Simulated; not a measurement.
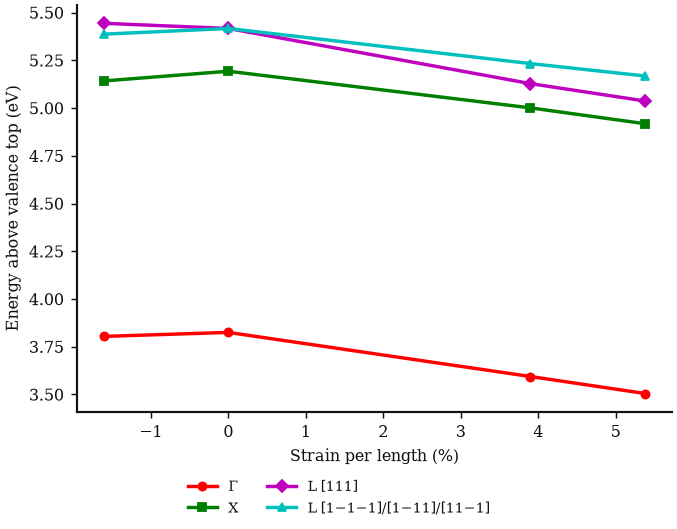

Lowest conduction level at each named k point, counted from the valence-band top at Γ.

System: zincblende NaI, space group F-43m, 2 atoms in the primitive cell, relaxed with r2SCAN; unstrained, cubic a = 7.086 Å. The cell is strained biaxially in the (111) plane; the length along [111] and the atoms are relaxed again with r2SCAN. Points keep the names of the unstrained cell; those that the strain makes unlike carry their directions on the cubic axes x, y, z. Method: PBE, built-in PAW set, no spin polarisation, no spin-orbit coupling, 6×6×6 k mesh, 420 eV cutoff, Fermi-Dirac smearing of 0.02 eV.

**How does the strain split the L points of the conduction band?**

Unstrained, the L points are equivalent. At +5.38 % the lowest conduction level is 5.04 eV at L [111] and 5.17 eV at L [1−1−1]/[1−11]/[11−1] above the valence top, a splitting of 0.13 eV, which isn't proportional to the strain.

**Which of these conduction levels is lowest, and does that change?**

The lowest is the one at Γ, over the whole range, so among these points the gap stays direct.

The values:
| strain | Γ (eV) | X (eV) | L [111] (eV) | L [1−1−1]/[1−11]/[11−1] (eV) |
| --- | --- | --- | --- | --- |
| −1.61 % | 3.80 | 5.14 | 5.44 | 5.39 |
| 0 % | 3.83 | 5.19 | 5.42 | 5.42 |
| +3.9 % | 3.59 | 5.00 | 5.13 | 5.23 |
| +5.38 % | 3.50 | 4.92 | 5.04 | 5.17 |

The strain splits the threefold valence top at Γ, and levels count from its highest part. Spin-orbit coupling is left out, which matters for I. LDA, GGA and most meta-GGA functionals understate gaps. The usual form of NaI is rocksalt.

Run times: 4 timed runs behind this (PBE single point; inputs of 2 atoms) took 0.95 to 5.9 s of wall time each, on 4 threads of Arm Neoverse V2 (where recorded). Launch command of the longest: `dft run input.yaml --threads 4 --pin off --max-ram 3686MiB --backend cpu --events-out ev --progress --plain --runs-dir out`. Some hosts were shared, so the times are rough. The program was a development build.
